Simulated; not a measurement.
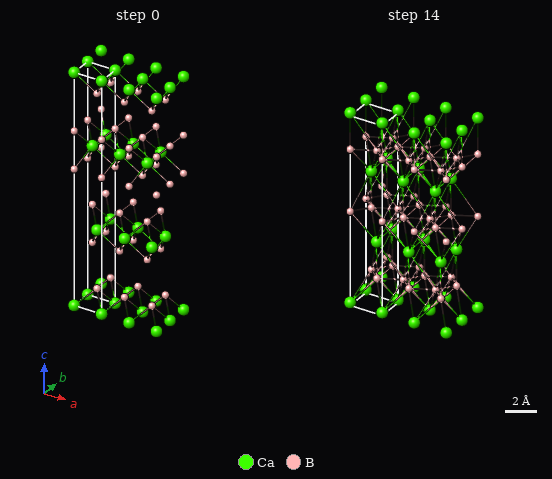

The structure of solid CaB₂ (built on the 3R molybdenite_160 type) (coarse preliminary run) before (left) and after (right) a relaxation, at one scale.

The picture is a ball-and-stick view of the conventional cell (3 times the calculation's cell), repeated 3 × 2 × 1 with one cell outlined, seen slightly off an axis. Lengths and directions refer to the drawn axes.

Case: 3R molybdenite type (R3m, No. 160).

The calculation used DFT PBE, scalar-relativistic, plane waves, PAW. Set-up: plane-wave cutoff 420 eV; k-point mesh 6 × 6 × 6; occupations gaussian; smearing width 0.1 eV; no spin polarisation; cell and atoms relaxed; force threshold 0.04 eV/Å; at most 70 steps.

Question: Describe what moved and what it gained.

Answer: The largest move relative to the cell is that of a B atom, 1.17 Å along −c. By element the largest moves are B 1.17 Å, Ca 0.20 Å. Cell: a = b 2.766 → 3.227 Å (+16.7 %), c 16.063 → 13.073 Å (−18.6 %). Volume +10.8 %. Among the contacts that change: B–Ca 4.345 → 2.674 Å, B–Ca 4.041 → 2.523 Å, B–B 3.161 → 1.865 Å, B–Ca 2.068 → 3.069 Å. New near contacts form: B–B (3.16 → 1.87 Å), B–Ca (4.04 → 2.52 Å), B–Ca (4.34 → 2.67 Å). Bond angles that change, for instance: Ca–B–Ca 84.0° → 63.4°, B–Ca–B 84.0° → 63.4°, B–Ca–B 78.9° → 97.2°. The space group stays R3m (No. 160). Over 12 accepted moves (14 points after the start) the energy falls by 11.753 eV per cell of the calculation. Largest force component: 7.5 eV/Å at the start, 0.0038 eV/Å at the end. The pressure goes from 69.26 to 0.05 GPa. At 2 points the geometry stayed and the basis and grid were re-selected for the new cell (energy shift of 35.0 meV per cell of the calculation at most each time).

Run time: the PBE cell relaxation behind this (3 atoms in its input) took 33 s of wall time on one thread of Arm Neoverse V1, with a peak memory of 0.3 GiB. Command: `dft run input.yaml --threads 1 --pin off --max-ram 2560MiB --backend cpu --events-out ev --progress --plain --runs-dir out`. The host was shared, and the program was a development build.
